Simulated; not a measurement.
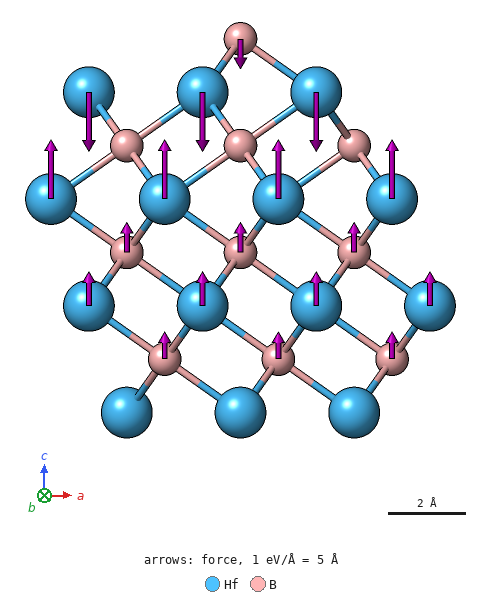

Starting geometry of solid HfB (a generated structure, set up in P-3m1) with the computed forces as purple arrows. Style: ball-and-stick. Shown: the atoms within 5.8 Å of the atom that moves most (axes of the cell of the calculation), along the b axis.

Case: stacking ABACB.

The calculation used DFT PBE, scalar-relativistic, plane waves, PAW.

Input
```yaml
crystal:
  lattice:
    - [3.4223056964, 0.0, 0.0]
    - [-1.7111528482, 2.9638036726, 0.0]
    - [0.0, 0.0, 13.9191714197]
  atoms:
    - { symbol: Hf, position: [0.0, 0.0, 0.0] }
    - { symbol: B, position: [0.6666666667, 0.3333333333, 0.1] }
    - { symbol: Hf, position: [0.3333333333, 0.6666666667, 0.2] }
    - { symbol: B, position: [0.6666666667, 0.3333333333, 0.3] }
    - { symbol: Hf, position: [0.0, 0.0, 0.4] }
    - { symbol: B, position: [0.3333333333, 0.6666666667, 0.5] }
    - { symbol: Hf, position: [0.6666666667, 0.3333333333, 0.6] }
    - { symbol: B, position: [0.0, 0.0, 0.7] }
    - { symbol: Hf, position: [0.3333333333, 0.6666666667, 0.8] }
    - { symbol: B, position: [0.6666666667, 0.3333333333, 0.9] }
basis:
  ecutwfc: 420
kpoints:
  mp_grid: { grid: [12, 12, 3] }
hamiltonian:
  xc: pbe
scf:
  occupations: { method: gaussian, width: 0.1 }
output:
  forces: true
  stress: true
  eigenvalues: true
  populations: true
  write_density: true
  write_potential: true
  elf: true
  volumetric_format: npy
relax:
  adjacent_minimum: "off"
  f_tol: 0.01
  max_steps: 45
  cell: { stress_tol: 0.05 }
```

Launched with:
```bash
dft run input.yaml --threads 1 --pin off --max-ram 2560MiB --backend cpu --events-out ev --progress --plain --runs-dir out
```

What follows when this structure is relaxed?

It isn't relaxed: the largest force vector, on Hf atoms, is 0.31 eV/Å. The atoms end up moving mostly along the starting forces (cosine between the two patterns 0.89). Over 3 accepted moves (5 points after the start) the energy falls by 9.2 meV per atom. The largest force component goes from 0.31 to 0.0032 eV/Å. The pressure goes from −0.19 to 0.01 GPa. The line search rejected the trial step at point 1 of the run, counted from 0. At 1 point the geometry stayed and the basis and grid were re-selected for the new cell (energy shift of less than 0.05 meV per atom at most each time). The largest moves relative to the cell, 0.071 Å, are those of B4 and B10. B10 goes along +c. Largest moves by element: B 0.071 Å, Hf 0.048 Å. The drawn cell changes at constant volume: a = b 3.422 → 3.470 Å (+1.4 %), c 13.919 → 13.537 Å (−2.7 %). Among the contacts that change: Hf1–Hf3 3.414 → 3.302 Å, Hf1–Hf9 3.414 → 3.362 Å, Hf1–Hf1 3.422 → 3.470 Å, B2–Hf3 2.417 → 2.395 Å. Bond angles that change, for instance: B2–Hf3–B4 70.3° → 66.7°, B2–Hf3–B2 90.1° → 92.8°, Hf1–B2–Hf3 89.9° → 87.2°. The space group stays P-3m1 (No. 164). The run took 5.8 min on 1 thread of Arm Neoverse V1 (shared host), peak memory 0.7 GiB.
